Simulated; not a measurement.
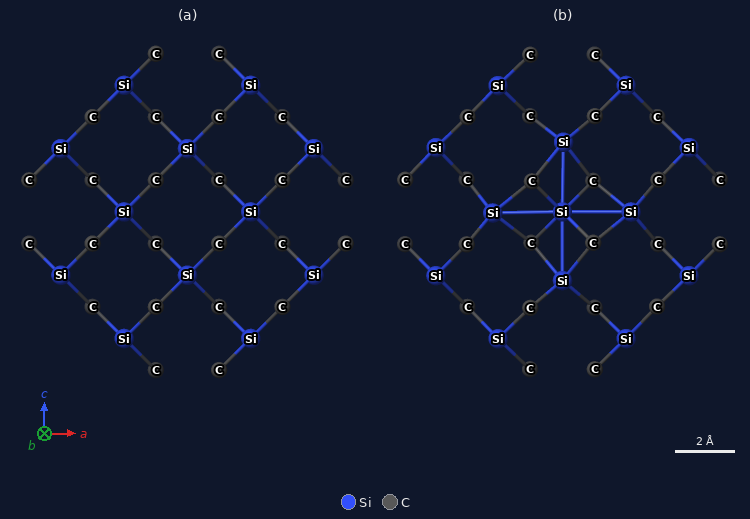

Left: perfect SiC. Right: the same region with one point defect, after relaxing the atoms in a supercell of 64 sites. The picture is a ball-and-stick view of the atoms within 6.0 Å of one point, in a slice 4.2 Å thick across the line of sight, seen along the b axis.

These are results of an electronic-structure code, DFT, PBEsol, PAW, plane waves, not measurements. Settings: plane-wave cutoff 420 eV; k-point mesh 1 × 1 × 1; mesh shifted by (0.25, 0.25, 0.25); no spin polarisation. Fermi-Dirac smearing of 0.01 eV. A uniform background neutralises the charged cell. The axes drawn are those of the host's conventional cell.

**What kind of defect was made?**

An extra silicon atom is put between the host's atoms (an interstitial).

The charge state of the cell is +2.

**What does the relaxation do around it?**

The Si atom starts at a place that has, in the undisturbed host, about 4 C at 1.89 Å, 6 Si at 2.18 Å around it and ends with 4 C at 1.82 to 1.84 Å. Of the host's atoms, a silicon atom moves furthest from its site, by 0.23 Å.

Limits of the set-up: the cell is charged, on a uniform background, and energies carry no finite-size correction.

Timing: a run of the PBEsol relaxation behind this (65 atoms in its input) took 34 s of wall time on 7 threads of Arm Neoverse V2. Launch command: `dft run in.yaml --threads 7 --pin off --max-ram 13300MiB --runs-dir r --events-out ev --progress --plain`. The machine was shared, so the time is rough. The program was a development build.
